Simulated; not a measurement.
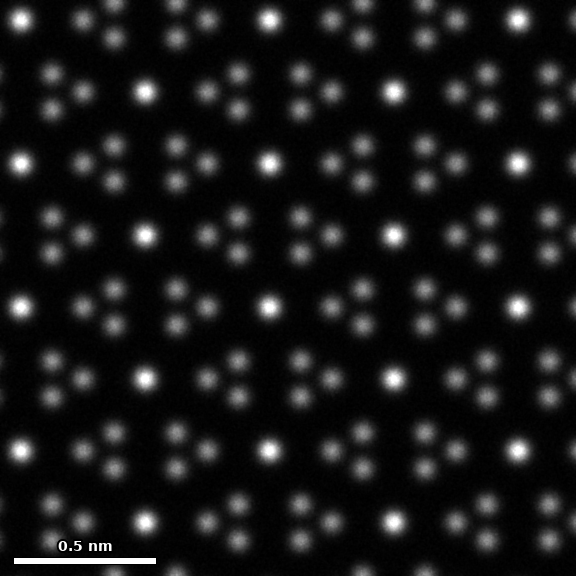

HAADF-like image of Te. Simulated incoherent Z contrast: every atom adds Z^1.7 spread by a probe of 0.59 Å full width; channelling and multiple scattering are left out. The probe carries 15 % of its weight in a tail 2.5 times as wide. Shot noise was added.

> Give the net of the columns and its spacings.

The pattern repeats on a hexagonal net with a repeat of 5.1 Å.

> Which plane group does this projection have?

p6mm: sixfold points with mirror lines through them.

> How many columns does the smallest repeating cell hold, and how many levels of brightness?

7 columns in the primitive cell of 22.2 Å², with 2 levels of brightness (about 100, 50 % of the brightest, counted from the darkest point).

The crystal is Te (Pm-3n, No. 223) seen along [111]. Model: the input geometry of an electronic-structure calculation (not necessarily at equilibrium); the starting structure was generated, so it need not be a known form of this composition.

The run behind this (8 atoms in its input) took 4.7 s of wall time on 4 threads of Arm Neoverse V1, with a peak memory of 0.8 GiB. The host was shared with other jobs. The program was a development build.
